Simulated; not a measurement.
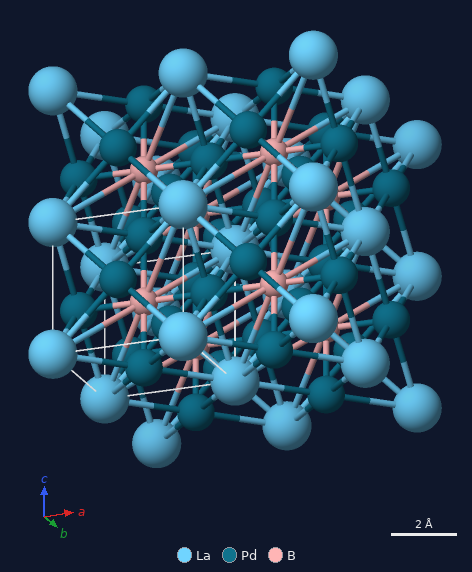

Starting structure of solid LaBPd3 (a generated structure, set up in Pm-3m). Style: ball-and-stick. Shown: the cell of the calculation, repeated 2 × 2 × 2 with one cell outlined, from a free direction.

The calculation used an electronic-structure code, DFT PBEsol, scalar-relativistic, plane waves, PAW; settings changed.

Input file:
```yaml
crystal:
  lattice:
    - [4.3258340997, 0.0, 0.0]
    - [0.0, 4.3258340997, 0.0]
    - [0.0, 0.0, 4.3258340997]
  atoms:
    - { symbol: La, position: [0.0, 0.0, 0.0] }
    - { symbol: Pd, position: [0.0, 0.5, 0.5] }
    - { symbol: Pd, position: [0.5, 0.0, 0.5] }
    - { symbol: Pd, position: [0.5, 0.5, 0.0] }
    - { symbol: B, position: [0.5, 0.5, 0.5] }
basis:
  ecutwfc: 420
kpoints:
  mp_grid: { grid: [8, 8, 8] }
hamiltonian:
  xc: pbesol
scf:
  occupations: { method: tetrahedron }
output:
  forces: true
  eigenvalues: true
  stress: true
relax:
  adjacent_minimum: "off"
  f_tol: 0.01
  max_steps: 50
  cell: { stress_tol: 0.1 }
```

Launched with:
```bash
dft run input.yaml --threads 8 --pin off --max-ram 14336MiB --backend cpu --events-out ev --progress --plain --runs-dir out
```

> Where does the relaxation end?

Over 2 accepted moves (3 points after the start) the energy falls by 8.7 meV per cell of the calculation. All forces vanish by symmetry, so only the cell relaxes. The pressure goes from 2.31 to −0.03 GPa. At 1 point the geometry stayed and the basis and grid were re-selected for the new cell (energy shift of 0.4 meV per cell of the calculation at most each time). The atoms keep their places relative to the cell (all moves are under 0.005 Å). Cell: a = b = c 4.326 → 4.348 Å (+0.5 %). Volume +1.6 %. Some distances before and after: La1–B5 3.746 → 3.766 Å, La1–Pd2 3.059 → 3.075 Å, Pd2–B5 2.163 → 2.174 Å. The space group stays Pm-3m (No. 221). Cost: 4.5 s on 8 threads of Arm Neoverse V1, on a shared host, peak memory 0.55 GiB.

Step by step:

```json
{"step": "0", "E − E(0), meV/atom": "0.00", "pressure, GPa": "2.31", "volume, Å³/atom": "16.190", "note": ""}
{"step": "1", "E − E(0), meV/atom": "-1.08", "pressure, GPa": "-1.16", "volume, Å³/atom": "16.576", "note": ""}
{"step": "2", "E − E(0), meV/atom": "-1.65", "pressure, GPa": "-0.03", "volume, Å³/atom": "16.445", "note": ""}
{"step": "3", "E − E(0), meV/atom": "-1.73", "pressure, GPa": "-0.03", "volume, Å³/atom": "16.445", "note": "same geometry, new basis"}
```

Final geometry:

```
La Pd B
1.0
     4.34848    0.00000    0.00000
     0.00000    4.34848    0.00000
     0.00000    0.00000    4.34848
La Pd B
1 3 1
Direct
  0.00000 0.00000 0.00000
  0.00000 0.50000 0.50000
  0.50000 0.00000 0.50000
  0.50000 0.50000 0.00000
  0.50000 0.50000 0.50000
```
